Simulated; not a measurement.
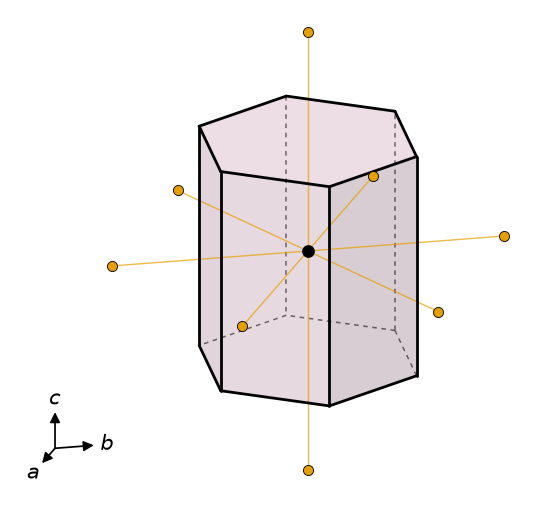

For PbS, the input geometry of an electronic-structure calculation (not necessarily at equilibrium); the starting structure was generated, so it need not be a known form of this composition: the Wigner–Seitz cell of the crystal's lattice, with lines to the lattice points that define its faces. All values are computed from the atomic coordinates in the standard setting (tolerance 0.002 Å).

a = 4.997 Å, b = 4.997 Å, c = 5.998 Å, α = 90.00°, β = 90.00°, γ = 120.00°; space group No. 186, P6₃mc.

**Which of Fedorov's five parallelohedra is it?**

A hexagonal prism: 8 faces (6 with 4 edges, 2 with 6 edges), 18 edges, 12 vertices. Its volume is that of the primitive cell, 129.7 Å³.

**Which lattice vectors do the faces bisect?**

```json
{"example": "a + b", "length (Å)": "5.00", "faces": "6", "edges of each": "4", "area (Å²)": "17.3"}
{"example": "c", "length (Å)": "6.00", "faces": "2", "edges of each": "6", "area (Å²)": "21.6"}
```

The PBE single point behind this (4 atoms in its input) needed 0.92 s on 4 threads of AMD EPYC 9R45 (Zen 5), with a peak memory of 0.47 GiB. The host was shared, so the time is rough. The program was a development build.
